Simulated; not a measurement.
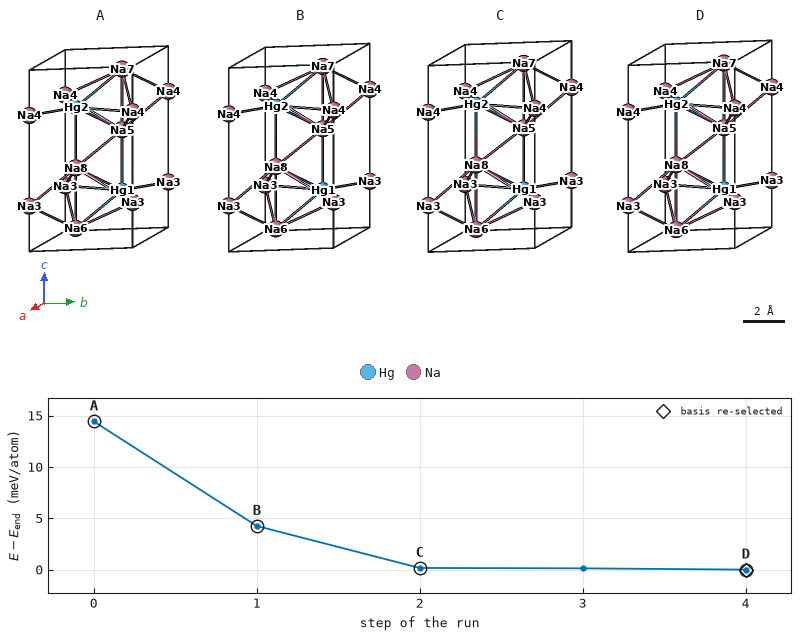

Frames of a relaxation of a crystal of Na3Hg (a generated structure, set up in P6_3/mmc), marked on the history of the run. The picture is a ball-and-stick view of the cell of the calculation, reduced to other axes, seen slightly off an axis. Lengths and directions refer to the drawn axes.

The calculation used DFT, PAW plane waves, PBEsol.

The input:
```yaml
crystal:
  lattice:
    - [2.601503, 4.505931, 0.0]
    - [-2.601503, 4.505931, 0.0]
    - [0.0, 0.0, 9.207585]
  atoms:
    - { symbol: Hg, position: [0.3333, 0.3334, 0.25] }
    - { symbol: Hg, position: [0.6666, 0.6667, 0.75] }
    - { symbol: Na, position: [0.0, 0.0, 0.25] }
    - { symbol: Na, position: [0.0, 0.0, 0.75] }
    - { symbol: Na, position: [0.3333, 0.3334, 0.583] }
    - { symbol: Na, position: [0.6666, 0.6667, 0.083] }
    - { symbol: Na, position: [0.3333, 0.3334, 0.917] }
    - { symbol: Na, position: [0.6667, 0.6667, 0.417] }
  symmetry: { tolerance: 0.0003 }
kpoints:
  mp_grid: { grid: [4, 4, 2], shift: [0, 0, 0] }
magnetization:
  spin_polarized: false
scf:
  occupations: { method: tetrahedron }
  initial_density: { chi_scale: 0.3 }
hamiltonian:
  pseudopotentials: { kind: paw }
  xc: pbesol
basis:
  ecutwfc: 420
output:
  forces: true
  stress: true
  eigenvalues: true
relax:
  max_steps: 40
  cell: {}
```

Launched with:
```bash
dft run input.yaml --threads 1 --pin off --max-ram 2560MiB --backend cpu --events-out ev --progress --plain --runs-dir out
```

> What happens along the run?

After 3 accepted moves (4 points after the start) the energy has fallen by 14.4 meV per atom. Largest force component: 0.16 eV/Å at the start, 0.0023 eV/Å at the end. The pressure goes from 1.63 to 0.01 GPa. The SCF was repeated once at an unchanged geometry on a basis and grid sized afresh for the cell, which shifted the energy by 0.1 meV per atom at most. The largest moves relative to the cell, 0.060 Å, are those of Na5, Na6, Na7 and Na8. Na6 goes along −c. Hg stays in place. Cell: a = b 5.203 → 5.382 Å (+3.4 %), c 9.208 → 9.485 Å (+3.0 %). Volume +10.2 %. Some distances before and after: Na5–Na7 3.075 → 3.288 Å, Na3–Na6 3.375 → 3.515 Å, Hg1–Na6 3.375 → 3.515 Å, Hg1–Na3 3.004 → 3.107 Å. The space group stays P6_3/mmc (No. 194). From step 0 to 1: Na atoms move most (0.02 Å), volume +4.4 %, energy −10.2 meV per atom. From step 1 to 2: Na atoms move most (0.03 Å), volume +4.7 %, energy −4.1 meV per atom. From step 2 to 4: volume +0.9 %, energy −0.2 meV per atom.

| step | E − E(0), meV/atom | largest force component, eV/Å | pressure, GPa | volume, Å³/atom | note |
| --- | --- | --- | --- | --- | --- |
| 0 | 0.00 | 0.1599 | 1.63 | 26.983 |  |
| 1 | -10.18 | 0.0895 | 0.82 | 28.165 |  |
| 2 | -14.27 | 0.0106 | 0.13 | 29.477 |  |
| 3 | -14.31 | 0.0022 | 0.01 | 29.739 |  |
| 4 | -14.43 | 0.0023 | 0.01 | 29.739 | same geometry, new basis |

Timing: the run behind this (8 atoms in its input) needed 16 s (wall time) on one thread (processor not recorded). The program was a development build.
